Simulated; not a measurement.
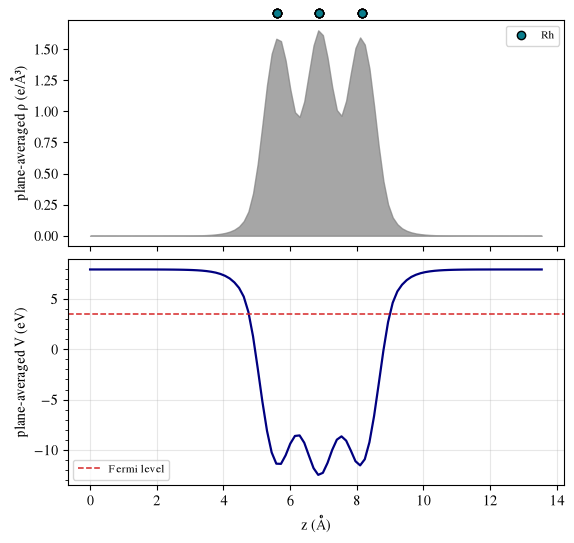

*Rh (slab). Plane average of the electrostatic potential energy of an electron and of the valence pseudo-density across the slab. Circles mark the heights of the atoms.*

Computed without spin polarisation.

Level of theory: DFT PBE, scalar-relativistic, plane waves, PAW.

In a PAW calculation such maps are meaningful between the atoms, not at the nuclei.

Q: How far below the vacuum level is the Fermi level?

A: The potential is flat in the vacuum, 4.38 eV above the Fermi level; this is the work function, the same on both faces.

Q: How thick is the slab, and how wide the vacuum?

A: The outermost nuclei are 2.5 Å apart, in 3 atomic planes; the rest of the cell's height, 11.2 Å, is vacuum.

Cost: the PBE relaxation behind this (18 atoms in its input) needed 25 s (wall time) on 2 threads of Intel Xeon Platinum 8488C (Sapphire Rapids), with a peak memory of 1.6 GiB. The host was shared, and the program was a development build.
